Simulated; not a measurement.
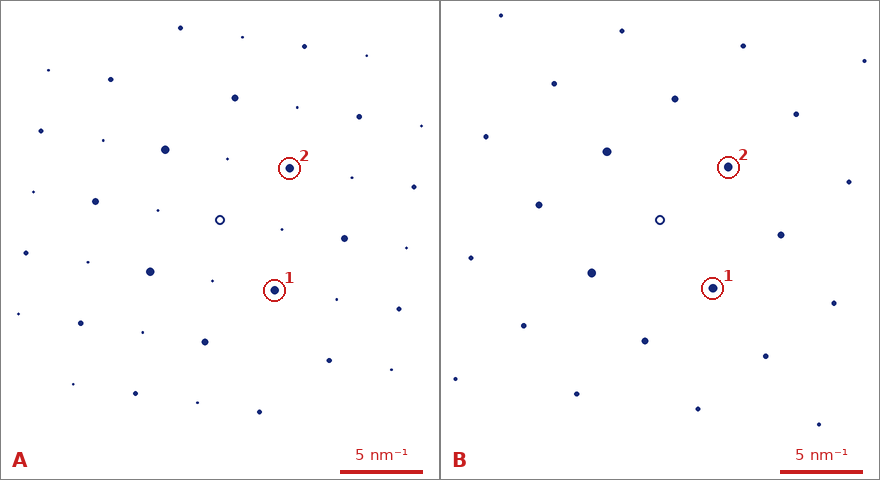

Kinematic electron diffraction patterns (300 kV, B = 0.5 Å², same scale) along [110] of the run's own cell, for the start and the end of one relaxation of TiO2 with DFT, PAW plane waves, r2scan. k mesh 5×5×7. The start is a generated model structure, and the relaxation ends in the nearest stationary point of its symmetry, not necessarily the ground state. Spot 1 is -1 1 -1 and spot 2 is -1 1 1 in both.

Start structure:

```
Ti O
1.0
    -1.78778    1.86864    4.78147
     1.92815   -1.74962    4.78996
     1.83220    1.79404   -4.73416
Ti O
2 4
Direct
  0.99983 0.00221 0.01104
  0.73876 0.23285 0.48909
  0.18994 0.18102 0.00623
  0.96744 0.45013 0.54196
  0.57727 0.05512 0.49789
  0.82232 0.82032 0.00101
```

**Which pattern belongs to the start structure, and which to the relaxed one?**

A is the start: its cell gives d(1) = 1.831 Å, d(2) = 1.879 Å and an angle of 88.7°. B is the relaxed structure, with d(1) = 1.889 Å (+3.2 %), d(2) = 1.889 Å (+0.5 %) and 90.0°.

**What did the relaxation do to the structure and the energy?**

The volume changed by +3.8 % to 11.40 Å³ an atom; with the mean shift removed, the atoms moved by up to 0.28 Å relative to the cell; the space group went from P1 (No. 1) to I4_1/amd (No. 141); the free energy fell by 550 meV an atom. Relaxed cell: a = 5.486 Å, b = 5.486 Å, c = 5.486 Å, α = 139.72°, β = 139.72°, γ = 58.28°.

Run time: the run behind this (6 atoms in its input) took 18 min (wall time) on 2 threads of Arm Neoverse V1. Command: `dft run input.yaml --threads 2 --pin off --max-ram 4096MiB --backend cpu --events-out ev --progress --plain --runs-dir out`. The host was shared, so the time is rough. The program was a development build.
